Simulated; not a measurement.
**Single-point calculation of SnO$_{2}$**

System: SnO$_{2}$ (F-43m, 6 atoms in the cell).
Method: DFT PBE, scalar-relativistic, plane waves, PAW, no spin polarisation.

The structure was made by a generator, so it may or may not be a known phase. Figures and captions count atoms from 1; the log counts them from 0 in places.

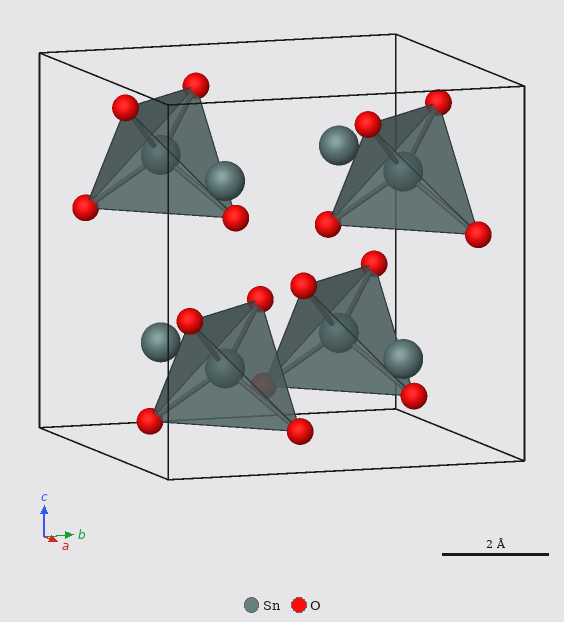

*The structure (polyhedral view of the cell 4 times as large as that of the calculation, set on its symmetry axes, seen slightly off an axis; polyhedra are completed across the faces of the cell). An atom can appear more than once, as a periodic image.*

Key numbers:

| quantity | value |
| --- | --- |
| outcome | converged |
| space group (tolerance 0.01 Å) | F-43m (216) |
| electrons treated | 52 |
| free energy | −14304.8816 eV |
| Fermi energy | 7.986 eV |
| gap on the k-point mesh | none (metallic) |
| pressure | 25.36 GPa |
| largest force (length of the vector) | 4.237 eV/Å |
| hardware | 1 thread of Arm Neoverse V1, 24 GiB of memory available, shared host |
| wall time | 2.4 s |
| peak memory | 0.3 GiB |

Remarks:

The cell is under a pressure of 25 GPa at this level, so it is not at its volume of zero pressure.

The input:
```yaml
crystal:
  lattice:
    - [0.0, 3.57440823, 3.57440823]
    - [3.57440823, 0.0, 3.57440823]
    - [3.57440823, 3.57440823, 0.0]
  atoms:
    - { symbol: Sn, position: [0.75, 0.75, 0.75] }
    - { symbol: Sn, position: [0.25, 0.25, 0.25] }
    - { symbol: O, position: [0.40480079, 0.40480079, 0.40480079] }
    - { symbol: O, position: [0.40480079, 0.40480079, 0.78559764] }
    - { symbol: O, position: [0.40480079, 0.78559764, 0.40480079] }
    - { symbol: O, position: [0.78559764, 0.40480079, 0.40480079] }
basis:
  ecutwfc: 420
kpoints:
  mp_grid: { grid: [4, 4, 4] }
hamiltonian:
  xc: pbe
scf:
  occupations: { method: gaussian, width: 0.1 }
  lower_state_search: "off"
output:
  forces: true
  stress: true
  eigenvalues: true
```

Command:
```bash
dft run input.yaml --threads 1 --pin off --max-ram 2560MiB --backend cpu --events-out ev --progress --plain --runs-dir out
```

The program's output:
```
Engine: dft, aarch64-unknown-linux-gnu
Pseudopotentials: kind: paw
Pseudopotential: Sn, paw, valence charge 14, recommended cutoff 420 eV (normal), Sn.paw
Pseudopotential: O, paw, valence charge 6, recommended cutoff 420 eV (normal), O.paw
Functional definition: PBE
  parameter kappa = 0.804
  parameter beta = 0.06672455060314922
  exchange = pbe_x(kappa = kappa, mu = beta*pi^2/3)
  correlation = pbe_c(beta = beta)
Crystal: 6 atoms, lattice volume = 91.336 Å³
Basis set: ecut = 420 eV, 1807 PW (Γ), exchange–correlation on 72×72×72 points (8 copies of the dense FFT grid, shifted against one another)
Bands: 32, of which v1, the nominal top of the filled ones, is band 26 counted from 1 (25 counted from 0)
Symmetry: 24 space group operations
Space group: F-43m (ITA 216), of the structure as read, at distance tolerance 4.5e-5 Å
k-points: 8 of 64 (time reversal used)
Non-local potential: Sn, projectors of the file, l = 0: 2, l = 1: 2, l = 2: 2, l = 3: 2
Non-local potential: O, projectors of the file, l = 0: 2, l = 1: 2, l = 2: 1
PAW form: soft (Blöchl's): semilocal exchange-correlation on the pseudo side does not see the compensation charge
PAW one-centre angular grid: Sn, 590 points (default); XC on 64 Gauss nodes
PAW one-centre angular grid: O, 110 points (default); XC on 64 Gauss nodes
Initial density: superposition of atomic densities (neutral atoms: chi_scale 0, normalization atom), corrected by the library's trained network
Initial wavefunctions: pseudopotential atomic-orbital guess
Functional: x = pbe(κ = 0.804, μ = 0.2195149727645171), c = pbe(β = 0.06672455060314922)
SCF iter   1: F=—  HF=-14304.887838 eV  |F-HF|=—  |Δ(HF+E_count)|=         —  Δρ=4.06e-3  dr2=3.61e-2  ethr=1.77e-3  ⟨swp⟩=6.1  Hψ=1155  notcnv=0
preconditioner: auto → LDOS  [metal: Δε(μ)=0.031 eV  Ē_g=15.760 eV  σ=0.100 eV  W_gap=0.17  n_scr=14 (ndim 8)  ℏωp=28.0 eV  f_vac=0.109  D(μ)=11.22/eV (n_scr^D=168)  β→1.0]
SCF iter   2: F=—  HF=-14304.881542 eV  |F-HF|=—  |Δ(HF+E_count)|=   6.30e-3  Δρ=1.37e-3  dr2=1.04e-3  ethr=6.95e-5  ⟨swp⟩=2.0  Hψ=557  notcnv=0  defer=7
SCF iter   3: F=—  HF=-14304.881797 eV  |F-HF|=—  |Δ(HF+E_count)|=   2.55e-4  Δρ=8.50e-4  dr2=5.59e-4  ethr=2.01e-6  ⟨swp⟩=2.0  Hψ=440  notcnv=0  defer=7
SCF iter   4: F=—  HF=-14304.881501 eV  |F-HF|=—  |Δ(HF+E_count)|=   2.95e-4  Δρ=1.21e-4  dr2=1.17e-5  ethr=1.08e-6  ⟨swp⟩=2.0  Hψ=431  notcnv=0  defer=7
SCF iter   5: F=—  HF=-14304.881551 eV  |F-HF|=—  |Δ(HF+E_count)|=   4.97e-5  Δρ=3.85e-5  dr2=1.29e-6  ethr=2.26e-8  ⟨swp⟩=2.1  Hψ=363  notcnv=0  defer=7
SCF iter   6: F=—  HF=-14304.881551 eV  |F-HF|=—  |Δ(HF+E_count)|=   3.42e-8  Δρ=2.04e-5  dr2=3.19e-7  ethr=2.47e-9  ⟨swp⟩=2.2  Hψ=359  notcnv=0  defer=7
SCF iter   7: F=-14304.881551 eV  HF=-14304.881551 eV  |F-HF|=2.19e-8  |Δ(HF+E_count)|=   5.89e-8  Δρ=7.30e-6  dr2=4.52e-8  ethr=1.92e-10  ⟨swp⟩=10.0  Hψ=1128  notcnv=0
SCF 1 converged in 7 iterations: F = -14304.881551 eV  dr2 = 4.52e-8
  greatest PAW one-centre occupation: 0.994 electrons in one spin orbital (limit 2), on the Sn atom at site 1 (counted from 0), in its partial waves of l = 2
SCF converged after 7 iterations
Free energy (F): -14304.881551 eV
Harris-Foulkes:  -14304.881551 eV  (|F-HF|=2.19e-8)
Internal energy: -14304.825404 eV  (E = F + TS)
E sigma→0 (E₀):  -14304.853477 eV
Entropy (-TS):   -0.056147 eV (-9.358 meV/atom)
Fermi energy:    7.985571 eV
--- Per-component energies (eV) ---
  E_band       = -242.119596
  E_kinetic    = 1075.457466
  E_local      = -3661.777106  (includes V_loc(G=0)·N_el)
  E_nonlocal   = 131.632588
  E_hartree    = 1816.342315
  E_xc         = -1059.547339
  E_vxc        = -567.698976  (∫ρ·V_xc dr)
  E_paw        = -8903.897670  (= ΣΔE_a)
  E_vpaw       = -852.426487  (= ΣTr[D̂ρ^β])
  E_aug_tail   = 0.009151  (compensation charges beyond the density's cutoff)
  E_ewald      = -3703.044808
  E_smearing   = -0.056147  (= −TS)
  E_closure    = 0.000000  (closes the sum)
  Σ components = -14304.881551   (vs F -14304.881551, Δ=0.00e0)
--- Forces (eV/Å), atoms counted from 1 ---
  atom   1  Sn     0.00000000    -0.00000000     0.00000000
  atom   2  Sn     0.00000000    -0.00000000     0.00000000
  atom   3  O     -2.44625380    -2.44625380    -2.44625380
  atom   4  O      2.44625380     2.44625380    -2.44625380
  atom   5  O      2.44625380    -2.44625380     2.44625380
  atom   6  O     -2.44625380     2.44625380     2.44625380
  max |Σ_I F_I| component: 8.88e-16 eV/Å
--- Stress (GPa, compression-positive) ---
       25.357090       0.000000       0.000000
        0.000000      25.357090      -0.000000
       -0.000000      -0.000000      25.357090
  P = ⅓ Tr σ = 25.3571 GPa (253.571 kbar)
--- Band table (eV; the first three rows and the last of 8) ---
  k-point 0: bands = ["-13.9235", "-13.9235", "-13.9235", "-13.9198", "-13.9198", "-13.3573", "-13.3573", "-13.3573", "-12.7595", "-12.6556", "-12.6556", "-8.4503", "-8.4503", "-8.4503", "-1.8139", "2.0615", "2.1801", "2.1801", "2.1801", "4.4284", "4.4284", "7.7305", "7.7305", "7.7305", "8.0815", "8.0815", "8.0815", "10.4687", "10.4687", "10.4687", "10.6472", "14.8081"]
  k-point 1: bands = ["-13.9392", "-13.9235", "-13.9235", "-13.9160", "-13.9160", "-13.5690", "-13.3536", "-13.3536", "-12.6576", "-12.6576", "-12.2620", "-9.0240", "-8.4768", "-8.4768", "-1.0774", "1.1553", "2.4537", "2.4537", "3.3665", "4.3688", "4.3688", "6.6094", "7.1063", "7.1063", "7.7389", "8.0596", "8.0596", "9.6411", "10.8461", "10.8461", "12.0700", "14.1061"]
  k-point 2: bands = ["-13.9593", "-13.9228", "-13.9228", "-13.9129", "-13.9129", "-13.6774", "-13.3500", "-13.3500", "-12.6596", "-12.6596", "-11.7415", "-9.6775", "-8.5031", "-8.5031", "-0.4707", "1.3621", "2.7379", "2.7379", "3.3782", "4.4604", "4.4604", "5.5858", "6.3070", "6.3070", "7.7473", "8.1179", "8.1179", "9.5756", "11.1860", "11.1860", "12.3779", "13.8122"]
  k-point 7: bands = ["-13.9917", "-13.9243", "-13.9194", "-13.9139", "-13.9116", "-13.7129", "-13.3435", "-13.3418", "-12.6604", "-12.6570", "-11.2834", "-10.1314", "-8.5844", "-8.5827", "0.8235", "1.0185", "1.6365", "3.3213", "3.6675", "4.4727", "4.6704", "4.7852", "6.4718", "6.8947", "6.9886", "7.2428", "8.0574", "10.2431", "10.6653", "11.1501", "12.9636", "14.4581"]
```

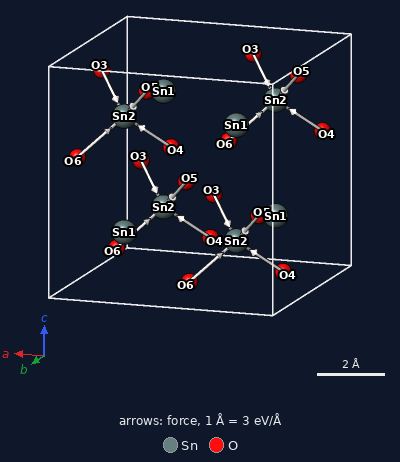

*Forces on the atoms as white arrows (ball-and-stick view of the cell 4 times as large as that of the calculation, set on its symmetry axes, seen at an oblique angle; atoms are numbered from 1 in the order of the input).*

The largest act on all 4 O atoms (4.24 eV/Å). The geometry is not a stationary point of this energy.

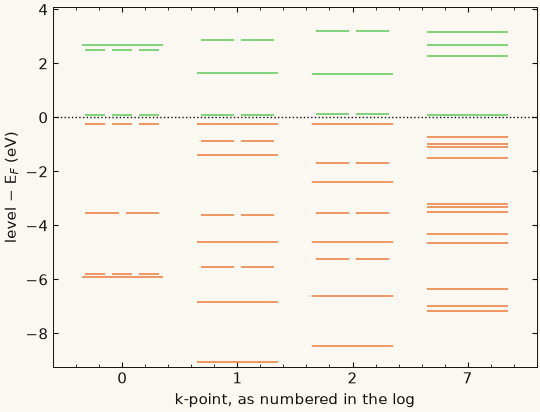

*Kohn–Sham levels near the Fermi level (dotted) at the few k-points that the log prints; levels within 0.02 eV of each other stand side by side.*

The system is metallic on the full mesh.
